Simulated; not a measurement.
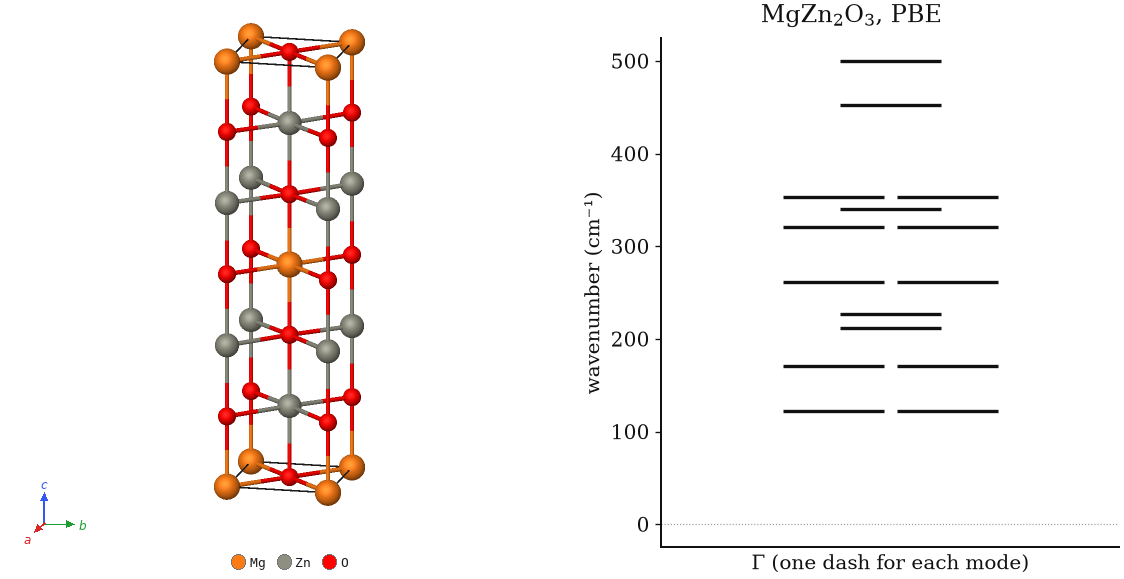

The figure shows the zone-centre optical phonon frequencies (the three acoustic modes are left out) for MgZn₂O₃, space group I4/mmm (No. 139) (cell built by us, not taken from a database). The conventional cell is drawn beside the plot.

Structure:
```
CELL_PARAMETERS angstrom
-1.52436 1.52436 6.44809
1.52436 -1.52436 6.44809
1.52436 1.52436 -6.44809
ATOMIC_POSITIONS crystal
Mg 0.00000 0.00000 0.00000
Zn 0.66734 0.66734 0.00000
Zn 0.33266 0.33266 0.00000
O 0.83461 0.83461 0.00000
O 0.50000 0.50000 0.00000
O 0.16539 0.16539 0.00000
```

Computed with an electronic-structure code: harmonic phonon frequencies at the zone centre with atoms at rest in the given cell, without the long-range term of polar modes, the three translations left out, imaginary frequencies are negative; plane waves with PAW datasets, Γ-centred k mesh. Level: PBE, no spin polarisation.

wave cutoff 420 eV; k mesh 12×12×12; occupations fixed; pressure 0 GPa; phonon method linear response.

Are there unstable modes?

Answer. No frequency is imaginary, so the structure is stable to these displacements (zone-boundary modes weren't tested here).

Where does the highest mode lie?

Answer. The highest mode lies at 499.5 cm⁻¹ (without the field of polar modes).

List the optical modes with their degeneracies.

Answer. 122.7 (×2), 170.7 (×2), 211.5, 226.5, 261.6 (×2), 320.4 (×2), 340.4, 353.1 (×2), 452.6, 499.5 cm⁻¹.

A run of the PBE phonon calculation behind this took 8.3 min of wall time on 4 threads of Intel Xeon 6975P-C (Granite Rapids), with a peak memory of 3.9 GiB. Command: `dft run input.yaml --threads 4 --pin off --max-ram 8192MiB --backend cpu --events-out ev --progress --plain --runs-dir out`. The host was shared with other jobs. The program was a development build.
